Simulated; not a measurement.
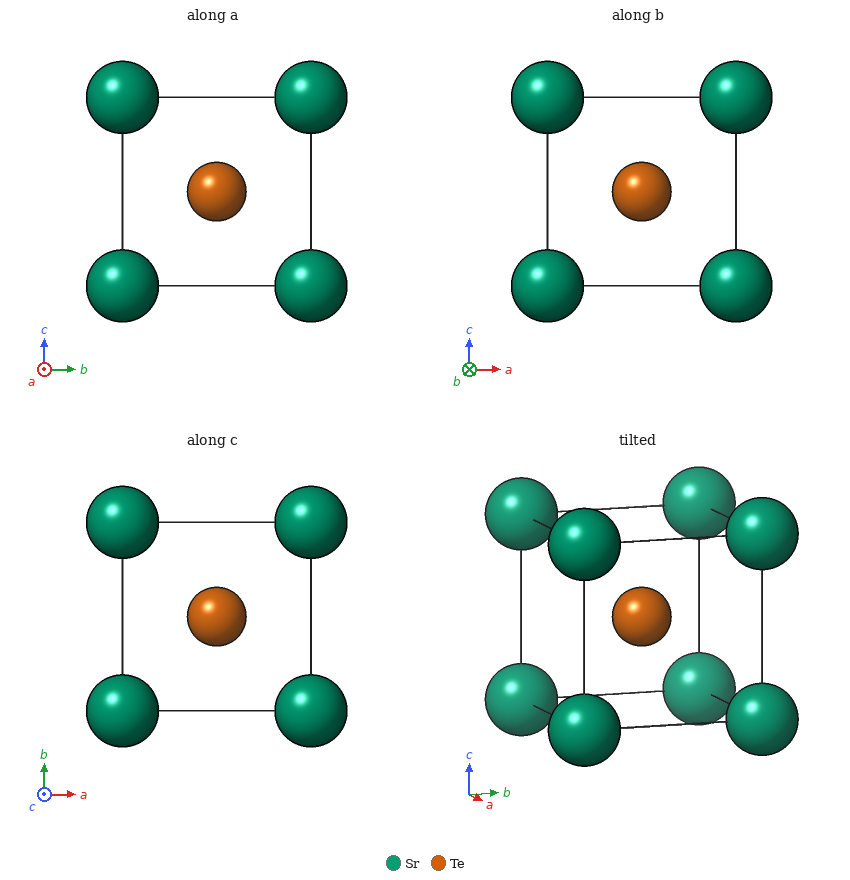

We look at a spheres-only model of the crystal along the a axis, along the b axis, along the c axis and slightly off an axis. The lines enclose the conventional unit cell; boundary atoms appear with their images.

Lattice parameters: a = 4.0790 Å, b = 4.0790 Å, c = 4.0790 Å, α = 90.000°, β = 90.000°, γ = 90.000°.

Q: Convert the drawing into a CIF in P1 with every atom of the cell.

A:
```cif
data_structure
_symmetry_space_group_name_H-M 'P 1'
_symmetry_Int_Tables_number 1
_cell_length_a 4.0790
_cell_length_b 4.0790
_cell_length_c 4.0790
_cell_angle_alpha 90.000
_cell_angle_beta 90.000
_cell_angle_gamma 90.000
_cell_volume 67.87
loop_
_atom_site_label
_atom_site_type_symbol
_atom_site_fract_x
_atom_site_fract_y
_atom_site_fract_z
_atom_site_occupancy
Sr1 Sr 0.0000 0.0000 0.0000 1
Te1 Te 0.5000 0.5000 0.5000 1
```

It goes back to a structure type filled with these elements by a generator (whether the compound takes this form wasn't checked). Earlier steps of the study may have refined or changed the cell and positions. It was run through an electronic-structure code as a DFT input.

The run behind this (2 atoms in its input) took 41 s of wall time on 2 threads of Arm Neoverse V2, with a peak memory of 0.41 GiB. Launch command: `dft run input.yaml --threads 2 --pin off --max-ram 3686MiB --backend cpu --events-out ev --progress --plain --runs-dir out`. The host was shared with other jobs. The program was a development build.
